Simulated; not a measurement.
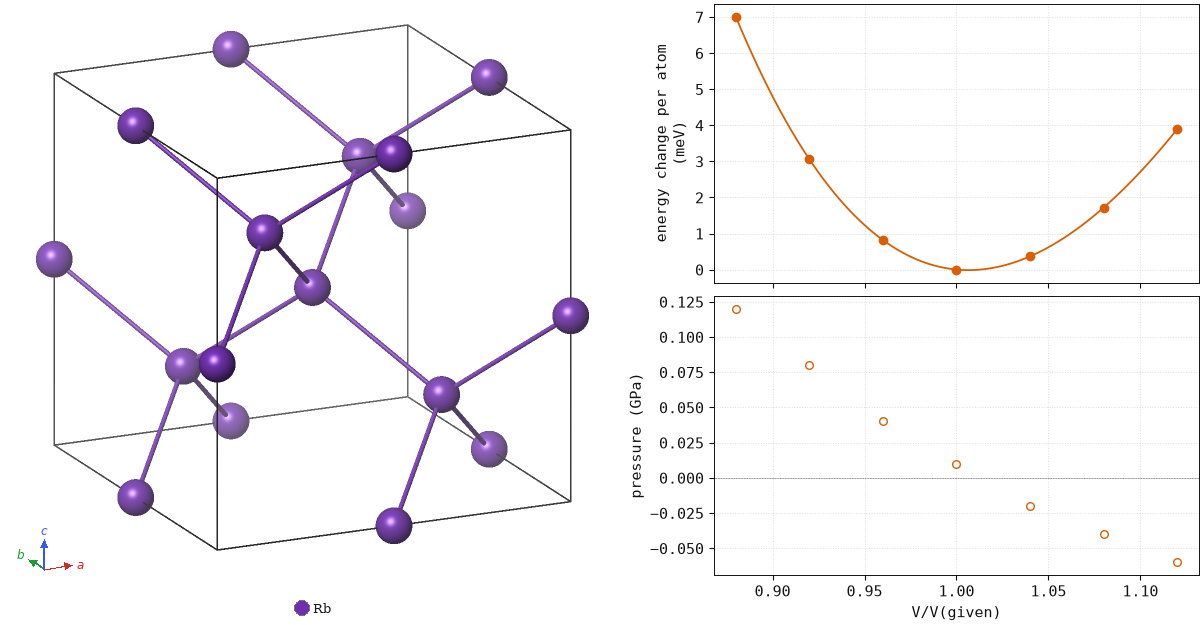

The figure shows the energy change per atom and pressure against V/V(given) for Rb, space group Fd-3m (No. 227). The conventional cell is drawn beside the plot.

The given structure:
```
Rb
1.0
     0.00000    5.41580    5.41580
     5.41580    0.00000    5.41580
     5.41580    5.41580    0.00000
Rb
2
Direct
  0.12500 0.12500 0.12500
  0.87500 0.87500 0.87500
```

Method: plane-wave DFT, scalar-relativistic PAW made under PBE with cores redone for the functional, no dispersion; the given relaxed cell is scaled uniformly, energy at zero smearing counts from the unscaled cell, pressure at the given Fermi-Dirac smearing is positive in compression. Level: RPBE, no spin polarisation.

wave cutoff 420 eV; smearing width 0.1 eV; k mesh 6×6×6.

V(given) is 158.85 Å³/atom; the printed pressures vanish at a volume slightly off the minimum of the energy fit, as a finite basis (Pulay stress) and smearing make them.

### How stiff is the solid, and where is its volume at rest?

A third-order Birch–Murnaghan fit gives V0 = 159.89 Å³/atom, B0 = 0.726 GPa and B′ = 3.6.

### Read off the course of the pressure.

It falls from 0.12 GPa at V/V(given) 0.88 to −0.06 GPa at 1.12, and changes sign near 1.01.

The computed values:

| V/V(given) | energy change per atom (meV) | pressure (GPa) |
| --- | --- | --- |
| 0.88 | 7.01 | 0.12 |
| 0.92 | 3.06 | 0.08 |
| 0.96 | 0.82 | 0.04 |
| 1.00 | 0.00 | 0.01 |
| 1.04 | 0.37 | −0.02 |
| 1.08 | 1.72 | −0.04 |
| 1.12 | 3.89 | −0.06 |

Run times: 7 timed runs behind this (RPBE equation of state; inputs of 2 atoms) needed 1.7 to 3 s of wall time each (median 2 s), on 2 threads (processor not recorded). The program was a development build.
